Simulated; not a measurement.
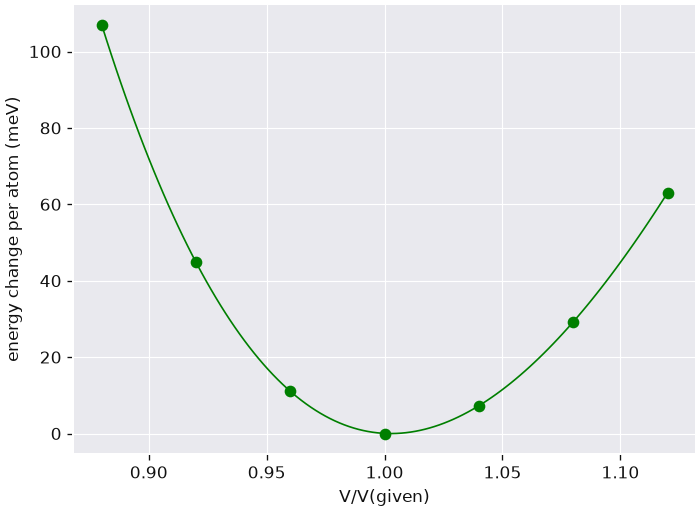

The figure shows the energy change per atom against V/V(given).

Method: plane-wave DFT, scalar-relativistic PAW made under PBE with cores redone for the functional, no dispersion; the given relaxed cell is scaled uniformly, energy at zero smearing counts from the unscaled cell, pressure at the given Fermi-Dirac smearing is positive in compression. Level: LDA, no spin polarisation.

### For which of these solids was it computed?
A. Mo, Fm-3m (No. 225), 15.2 Å³/atom
B. Cs, Fd-3m (No. 227), 149.1 Å³/atom
C. Sb, P6_3/mmc (No. 194), 25.7 Å³/atom

C, Sb: energy change per atom from 0 meV to 107 meV, V0 25.74 Å³/atom, B0 70.1 GPa. The others give: Mo, energy change per atom from 0 meV to 230 meV, V0 15.26 Å³/atom, B0 267 GPa; Cs, energy change per atom from −1.14 meV to 13.14 meV, V0 157.2 Å³/atom, B0 0.89 GPa.

Run times: 21 timed runs behind this took 0.71 to 8.4 s of wall time each (median 2.1 s), on 2 threads of Arm Neoverse V1. The hosts were shared, and the program was a development build.
